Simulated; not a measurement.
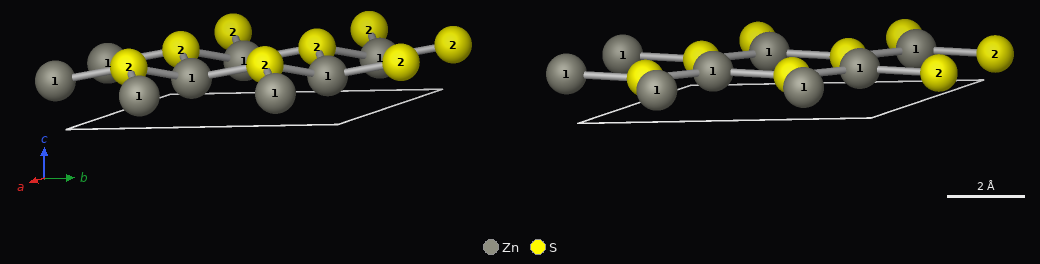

Two geometries of a slab of composition ZnS, drawn at one scale. One is the start of a relaxation, the other its converged end. A ball-and-stick model of the 2 × 2 repeat of the cell, outlined in the plane, without the vacuum, seen slightly off an axis.

Level of theory: DFT PBE, scalar-relativistic, plane waves, PAW. (plane-wave cutoff 420 eV; k-point mesh 6 × 6 × 1; occupations gaussian; smearing width 0.02 eV; no spin polarisation; cell and atoms relaxed; force threshold 0.005 eV/Å; at most 80 steps)

Question: Which geometry has the lower energy?

Answer: The right one is the relaxed one. The largest moves relative to the cell and the layer's centre, 0.23 Å, are those of Zn1 and S2. Zn1 goes along the normal (+c). Largest moves by element: Zn 0.23 Å, S 0.23 Å. In the plane the drawn cell goes a 7.211 → 7.772 Å (+7.8 %), b 7.211 → 7.772 Å (+7.8 %). Near-neighbour distances that change, for instance: Zn1–S2 2.134 → 2.244 Å. Among the angles between lasting bonds that change: S2–Zn1–S2 115.3° → 120.0°, Zn1–S2–Zn1 115.3° → 120.0°. Over 5 accepted moves (7 points after the start) the energy falls by 0.394 eV per cell of the calculation. Largest force component: 0.16 eV/Å at the start, 0.00013 eV/Å at the end. At 2 points the geometry stayed and the basis and grid were re-selected for the new cell (energy shift of 4.0 meV per cell of the calculation at most each time). The program noted that it reset the height of the cell.

Cost: a run of the PBE cell relaxation behind this (2 atoms in its input) needed 4.8 s of wall time on 4 threads of AMD EPYC 9R45 (Zen 5), with a peak memory of 0.59 GiB. Command: `dft run input.yaml --threads 4 --pin off --max-ram 11264MiB --backend cpu --events-out ev --progress --plain --runs-dir out`. The host was shared with other jobs. The program was a development build.
